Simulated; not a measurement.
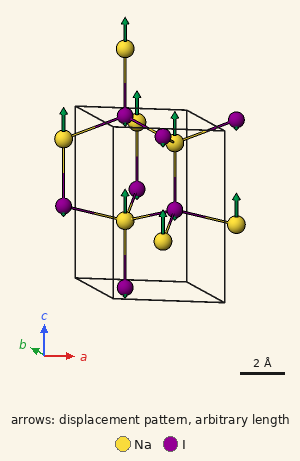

One vibrational mode of solid NaI (a generated structure) at the zone centre. Displacements are drawn as green arrows; their common scale and sign are arbitrary. The picture is a ball-and-stick view of the cell of the calculation, seen slightly off an axis.

These are results of DFT PBE, scalar-relativistic, plane waves, PAW, not measurements.

Input
```yaml
crystal:
  lattice:
    - [5.1507519752, 0.0, 0.0]
    - [-2.5753759876, 4.4606820591, 0.0]
    - [0.0, 0.0, 7.9732331536]
  atoms:
    - { symbol: Na, position: [0.3333333333, 0.6666666667, 0.3816083214] }
    - { symbol: Na, position: [0.6666666667, 0.3333333333, 0.8816083214] }
    - { symbol: I, position: [0.3333333333, 0.6666666667, -0.0084733914] }
    - { symbol: I, position: [0.6666666667, 0.3333333333, 0.4915266086] }
basis:
  ecutwfc: 420
kpoints:
  mp_grid: { grid: [6, 6, 4] }
hamiltonian:
  xc: pbe
scf:
  occupations: { method: fixed }
output:
  eigenvalues: true
phonons:
  method: dfpt
  dielectric: true
  rigid_motions: translations
  eigenvectors: true
  qmesh: [2, 2, 1]
  temperatures: { t_max: 1000, t_step: 100 }
  qpath:
    path:
      - [[0.0, 0.0, 0.0], [0.5, 0.0, 0.0], [0.33333333, 0.33333333, 0.0], [0.0, 0.0, 0.0], [0.0, 0.0, 0.5], [0.5, 0.0, 0.5], [0.33333333, 0.33333333, 0.5], [0.0, 0.0, 0.5]]
      - [[0.5, 0.0, 0.5], [0.5, 0.0, 0.0]]
      - [[0.33333333, 0.33333333, 0.5], [0.33333333, 0.33333333, 0.0]]
    npoints: 8
```

Run as
```bash
dft run input.yaml --threads 1 --pin off --max-ram 2048MiB --backend cpu --events-out ev --progress --plain --runs-dir out
```

Frequencies are those without the non-analytic (LO–TO) term.

Question: What mode is this, and where does it lie in the spectrum?

Answer: This is the A₁ mode at 123 cm⁻¹, optical level 3 of 6, counted from below, infrared- and Raman-active by symmetry. The Na sublattice moves against the I sublattice, along c; it stretches short I–Na bonds (3.11 Å); the kinetic energy is shared as Na 85 %, I 15 %. Its infrared intensity is 2.7 (D/Å)²/amu.

The PBE phonon run behind this took 7.2 min (wall time) on one thread of Arm Neoverse V2, with a peak memory of 1.4 GiB. The host was shared, so the time is rough. The program was a development build.
